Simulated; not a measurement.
ZnS

Input file:

```
crystal:
  lattice:
    - [0.0, 2.6402041149, 2.7581630583]
    - [2.6402041149, 0.0, 2.7581630583]
    - [2.6402041149, 2.6402041149, 0.0]
  atoms:
    - { symbol: Zn, position: [0.0, 0.0, 0.0] }
    - { symbol: S, position: [0.25, 0.25, 0.25] }
kpoints:
  mp_grid: { grid: [6, 6, 6] }
  band_path:
    path:
      - [0.0, 0.0, 0.0]
      - [-0.5, -0.5, 0.0]
      - [-0.375, -0.375, 0.25]
      - [-0.375, 0.0, 0.375]
      - [0.0, 0.0, 0.5]
      - [-0.5, -0.25, 0.25]
    npoints: 1
hamiltonian:
  xc: hse06
scf:
  occupations: { method: fixed }
  n_extra_bands: 4
output:
  forces: true
  stress: true
  eigenvalues: true
  write_density: true
  write_potential: true
  elf: true
  volumetric_format: npy
```

Below, planes, directions and counts refer to the conventional cell (a = 3.73 Å, b = 3.73 Å, c = 5.52 Å, α = 90.00°, β = 90.00°, γ = 90.00°).

Space group I-4m2; started from the zincblende prototype, which need not be the ambient phase; changed on purpose from its base cell (epitaxial xy strain -2.0%); computed pressure about 3 GPa in this cell.

Computed with DFT, HSE06, plane waves, PAW.

The density is the valence pseudo-density of a PAW calculation; it isn't the true density close to the nuclei.

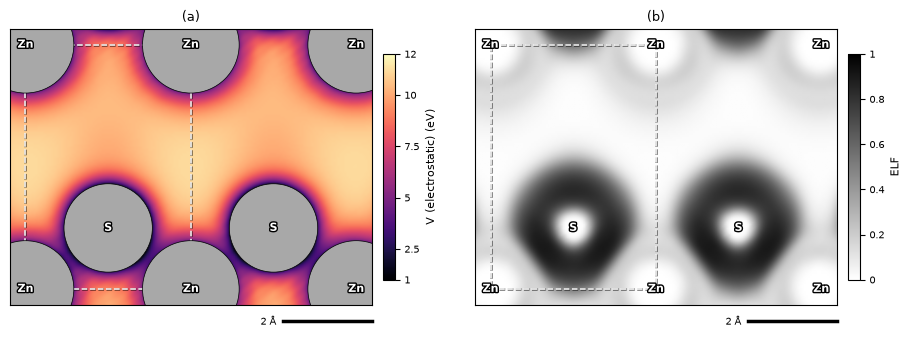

Figure 1. (a) electrostatic potential (local pseudopotential plus Hartree) felt by an electron; (b) ELF on the (010) plane of the conventional cell. Grey discs cover the atomic cores in the potential map.

Q: Read the bonding off the picture.

A: Atoms in the plane: Zn and S.
Zn–S (2.32 Å): the ELF peaks at about 0.90 in the valence shell of S, 0.8 Å from its nucleus, and is about 0.55 at the midpoint.
Outside the cores the potential energy rises away from the atoms and is highest about 2.3 Å from the nearest atoms; its zero is arbitrary.

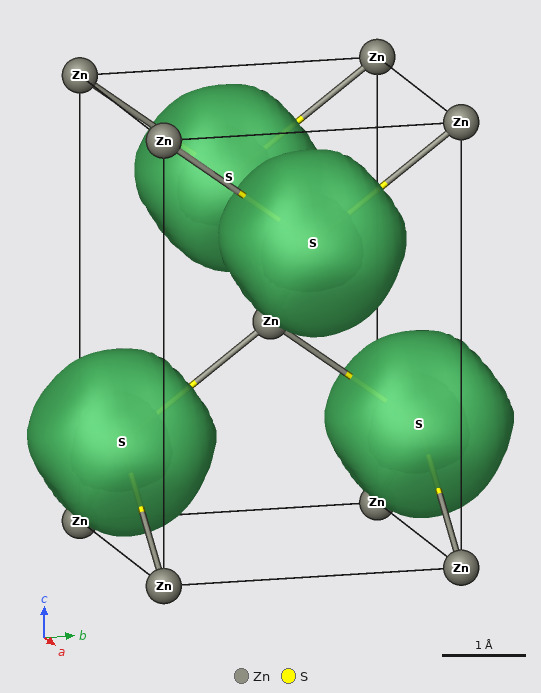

Figure 2. Isosurface of the ELF at 0.75 (green), seen slightly off an axis. Core shells and regions of very low density are left out. Sticks mark near contacts.

Q: Describe the localisation domains.

A: The surface consists of two regions wrapped around S (the valence shell of each), counted in one cell of 4 atoms. Any copies at cell faces, edges or corners count once.

Q: Metal or insulator at this level of theory?

A: It is gapped, with a Kohn–Sham gap of 3.4 eV at the computed k-points (the band edges may lie off the mesh, which would make the gap smaller).

Time and hardware: the HSE06 single point behind this (2 atoms in its input) needed 41 s on one NVIDIA H100 GPU, with 2 threads of AMD EPYC 7R13 (Zen 3). The host was shared, so the time is rough. The program was a development build.
